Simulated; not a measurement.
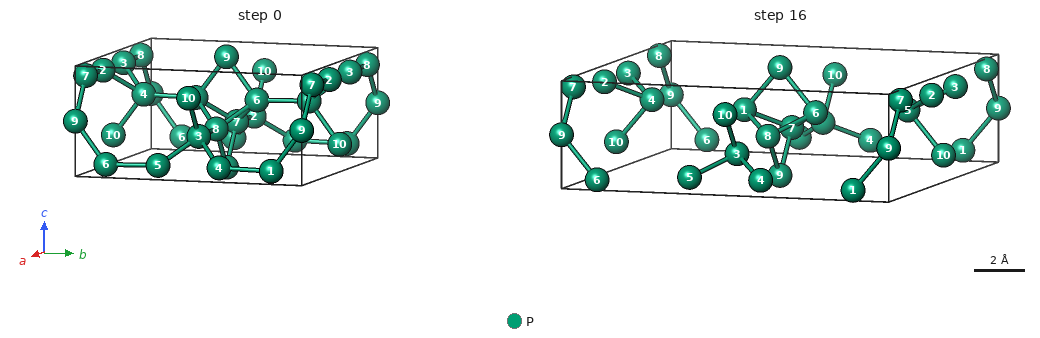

The structure of a crystal of P (a generated structure, set up in I4_1/amd) (coarse preliminary run) before (left) and after (right) a relaxation, at one scale.

Style: ball-and-stick. Shown: the conventional cell (2 times the calculation's cell), slightly off an axis. Lengths and directions refer to the drawn axes.

These are results of an electronic-structure code, DFT PBE, scalar-relativistic, plane waves, PAW, not measurements.

Input
```yaml
crystal:
  lattice:
    - [-4.78804727, 4.78804727, 2.23062585]
    - [4.78804727, -4.78804727, 2.23062585]
    - [4.78804727, 4.78804727, -2.23062585]
  atoms:
    - { symbol: P, position: [0.98529327, 0.12002089, 0.86527238] }
    - { symbol: P, position: [0.87002089, 0.5047485, 0.63472762] }
    - { symbol: P, position: [0.87002089, 0.23529327, 0.36527238] }
    - { symbol: P, position: [0.76470673, 0.12997911, 0.63472762] }
    - { symbol: P, position: [0.4952515, 0.12997911, 0.36527238] }
    - { symbol: P, position: [0.2547485, 0.12002089, 0.13472762] }
    - { symbol: P, position: [0.87997911, 0.7452515, 0.86527238] }
    - { symbol: P, position: [0.87997911, 0.01470673, 0.13472762] }
    - { symbol: P, position: [0.5, 0.5, 0.0] }
    - { symbol: P, position: [0.25, 0.75, 0.5] }
basis:
  ecutwfc: 420
kpoints:
  mp_grid: { grid: [4, 4, 4] }
hamiltonian:
  xc: pbe
scf:
  occupations: { method: gaussian, width: 0.1 }
  lower_state_search: "off"
output:
  forces: true
  stress: true
  eigenvalues: true
relax:
  adjacent_minimum: "off"
  f_tol: 0.04
  max_steps: 70
  cell: { stress_tol: 0.4 }
```

Run as
```bash
dft run input.yaml --threads 1 --pin off --max-ram 2560MiB --backend cpu --events-out ev --progress --plain --runs-dir out
```

### Summarise the run.

Over 13 accepted moves (16 points after the start) the energy falls by 8.142 eV per cell of the calculation. Largest force component: 3.4 eV/Å at the start, 0.036 eV/Å at the end. Pressure: 25.68 GPa at the start and 0.26 GPa at the end. The line search rejected the trial step at point 7 of the run, counted from 0. The SCF was repeated twice at an unchanged geometry on a basis and grid sized afresh for the cell, which shifted the energy by 0.876 eV per cell of the calculation at most. The largest moves relative to the cell, 0.38 Å, are those of 8 atoms (P1, P2, P3, P4 and others). P1 goes along [0 1 −1]. The volume changes by +104.1 %, with a = b 9.576 → 13.840 Å (+44.5 %), c 4.461 → 4.359 Å (−2.3 %). Near-neighbour distances that change, for instance: P1–P4 2.208 → 3.920 Å, P1–P6 2.580 → 3.008 Å, P1–P9 2.130 → 2.315 Å, P1–P7 2.116 → 2.286 Å. Near contacts open: P1–P4 (2.21 → 3.92 Å), P2–P7 (2.21 → 3.92 Å), P3–P8 (2.21 → 3.92 Å), P5–P6 (2.21 → 3.92 Å). Among the angles between lasting bonds that change: P7–P1–P9 91.9° → 81.5°, P7–P1–P8 75.2° → 82.3°, P1–P9–P6 74.5° → 81.0°. The space group stays I4_1/amd (No. 141).

The PBE cell relaxation behind this (10 atoms in its input) took 2.3 min (wall time) on one thread of Arm Neoverse V2, with a peak memory of 0.78 GiB. The host was shared with other jobs. The program was a development build.
